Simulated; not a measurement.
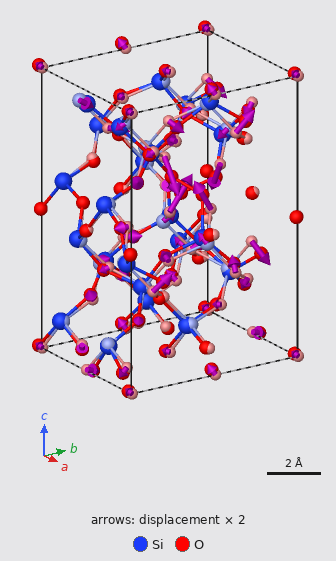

A relaxation of a defect cell of composition Si$_{23}$O$_{48}$. The starting structure is drawn faded, the final one solid; purple arrows show the displacements, 2 times their true length.

Style: ball-and-stick. Shown: the cell of the calculation (origin shifted), slightly off an axis.

These are results of DFT, PBEsol, PAW, plane waves, not measurements. Set-up: plane-wave cutoff 420 eV; k-point mesh 1 × 1 × 1; mesh shifted by (0.25, 0.25, 0.25); no spin polarisation; atoms relaxed in a fixed cell; force threshold 0.03 eV/Å; at most 80 steps.

> Atoms of which element are displaced furthest, and by how much?

Oxygen: up to 0.89 Å, against 0.39 Å for silicon.

> What happened in the run?

The largest moves, 0.89 Å, are those of O atoms. Largest moves by element: O 0.89 Å, Si 0.39 Å. The cell doesn't change. Some distances before and after: O–O 2.693 → 1.462 Å, O–O 2.665 → 1.462 Å, O–Si 1.572 → 1.700 Å, O–Si 1.686 → 1.611 Å. New near contacts form: O–O (2.67 → 1.46 Å), O–O (2.69 → 1.46 Å). Among the angles between lasting bonds that change: Si–O–Si 144.2° → 157.1°, Si–O–Si 140.2° → 152.9°, Si–O–Si 144.1° → 155.7°. Over 13 geometry steps the energy falls by 4.795 eV per cell of the calculation. The largest force component goes from 2.2 to 0.015 eV/Å. Cost: 17 s on 1 × NVIDIA GB300 Max-Q with 8 threads of Arm Neoverse-V2, peak memory 1.9 GiB.
